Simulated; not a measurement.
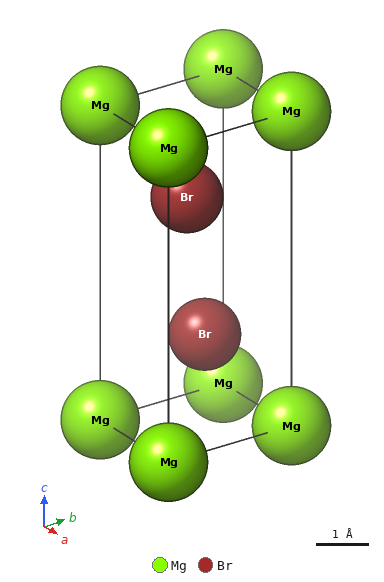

Structure drawing (spheres-only), viewed slightly off an axis. One unit cell is framed, with atoms on its boundary repeated.

MgBr2, a = 3.829 Å, b = 3.908 Å, c = 6.269 Å, α = 90.00°, β = 90.00°, γ = 122.06°. Strictly the space group is P-1 (No. 2, within 0.01 Å). It is a distorted form of a primitive hexagonal structure, space group P-3m1 (No. 164) within 0.45 Å: cadmium iodide (CdI₂, 1T) type. The structure was taken from a structure type filled with these elements by a generator (whether the compound takes this form wasn't checked). The cell was then strained or its atoms displaced on purpose. It was run through an electronic-structure code as a DFT input.

This one geometry was computed with an electronic-structure code (DFT, plane waves, PAW) at three levels of theory: r2SCAN, HSE06 and PBE.

Q: How does the band gap change with the level of theory?

A: PBE: a gap of 4.33 eV, direct; r2SCAN: a gap of 5.17 eV, direct; HSE06: a gap of 5.55 eV, direct.

Q: Collect the results in a table.

A:
| level | cutoff (eV) | k-mesh of the run's cell | gap (eV) | pressure (GPa) |
| --- | --- | --- | --- | --- |
| r2SCAN | 500 | 12×12×4 | 5.17 | 0.7 |
| HSE06 | 420 | 6×6×4 | 5.55 | 0.8 |
| PBE | 420 | 12×12×4 | 4.33 | 1.8 |

Gaps are taken on the k-mesh or band path of each run.

Wall time of the runs with 3 atoms in the input: PBE single point, 5.7 s; r2SCAN single point, 14 s; HSE06 single point, 70 s. They ran on 4 threads (processor not recorded). This isn't a like-for-like benchmark. The program was a development build.
